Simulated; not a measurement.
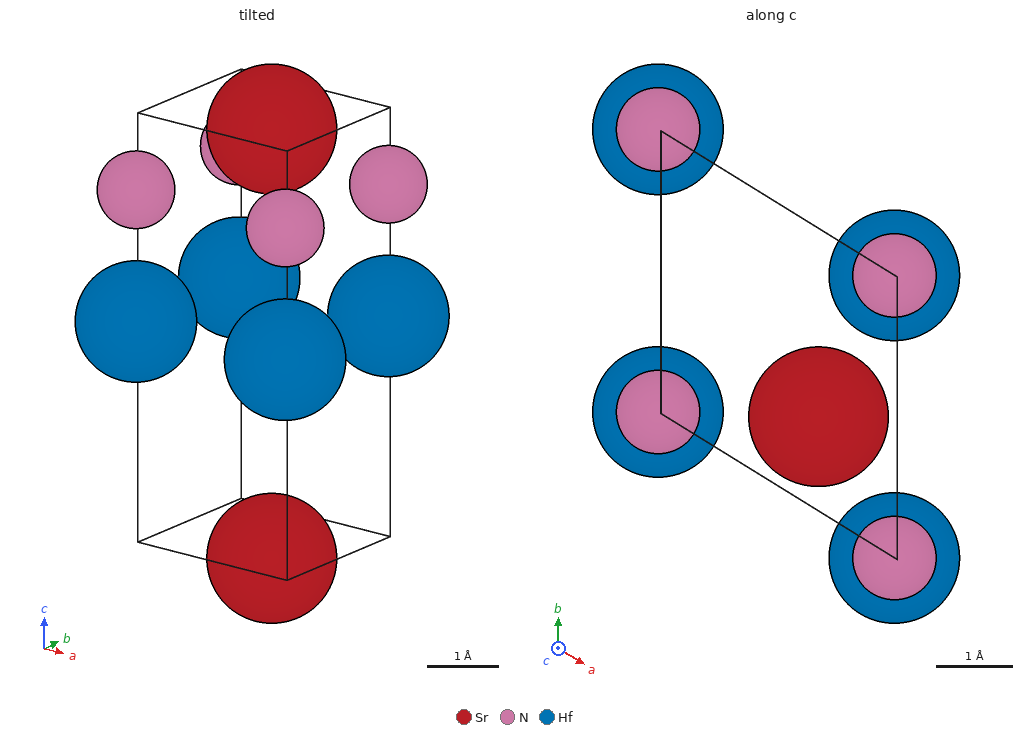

Crystal structure, spheres-only style, seen slightly off an axis and along the c axis. The frame is the unit cell; atoms at its boundary are shown with their periodic copies.

SrHfN2, a = 3.68 Å, b = 3.75 Å, c = 6.21 Å, α = 90.00°, β = 90.00°, γ = 121.71°.

Theory: DFT, r2SCAN, plane waves, PAW. Numerical settings: 500 eV cutoff, Brillouin-zone sampling on a 12×12×4 mesh, no spin polarisation.

> Is it conducting or gapped at this level?

A semiconductor at this level, with a gap of 1.90 eV, indirect; the smallest direct gap is 2.43 eV.

> Which way would the volume go on relaxing?

The computed pressure is 0.0 GPa, close to zero. The stress isn't hydrostatic: its largest component is 1.3 GPa in size.

The structure was taken from a structure type filled with these elements by a generator (whether the compound takes this form wasn't checked). The cell was then strained or its atoms displaced on purpose. The program was used for an electronic-structure calculation on it.

Run time: the r2SCAN single point behind this (4 atoms in its input) took 34 s of wall time on 4 threads of Intel Xeon Platinum 8259CL (Skylake/Cascade Lake), with a peak memory of 0.98 GiB. The host was shared, so the time is rough. The program was a development build.
